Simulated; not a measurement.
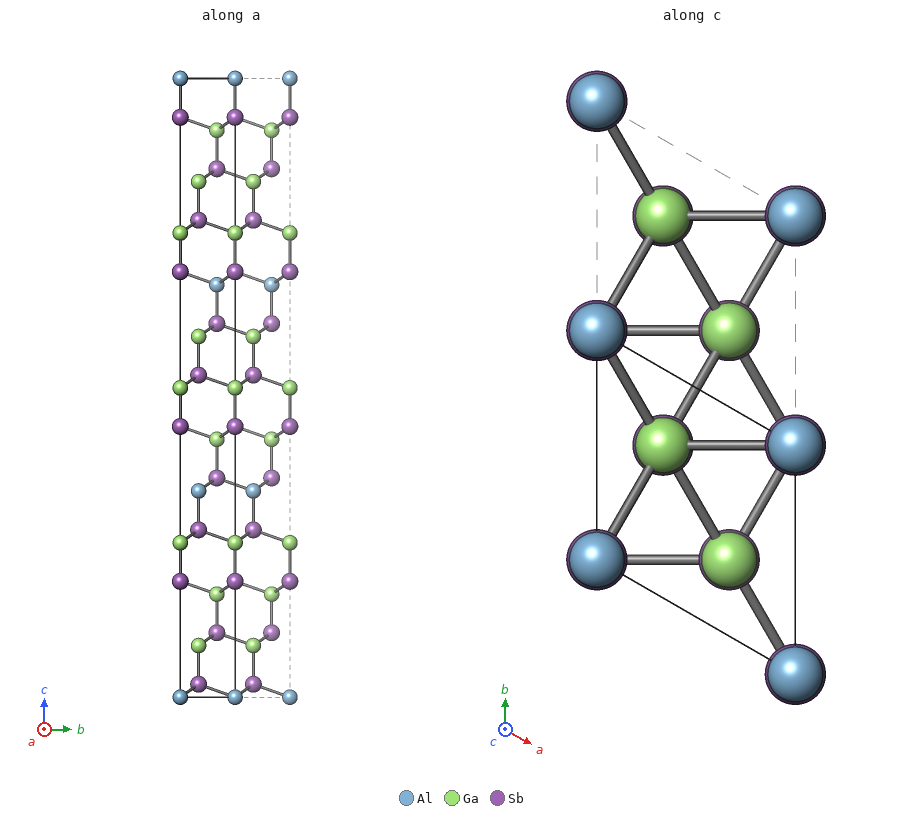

Drawn in the ball-and-stick manner and seen along the a axis and along the c axis. A 1×2×1 array of cells is drawn; the conventional unit cell has the solid edges.

AlGa3Sb4, space group R3m (No. 160), a = 4.35 Å, b = 4.35 Å, c = 42.53 Å, α = 90.00°, β = 90.00°, γ = 120.00°.

Electronic-structure method: unnamed code, difference of finished runs, DFT, PBE0, plane waves, PAW. Parameters: plane-wave cutoff 420 eV.

> What does the calculation say: metal or gapped?

A semiconductor at this level, with a gap of 1.43 eV.

Starting structure: a structure type filled with these elements by a generator (whether the compound takes this form wasn't checked). Earlier steps of the study may have refined or changed the cell and positions. It went into a calculation with the program.
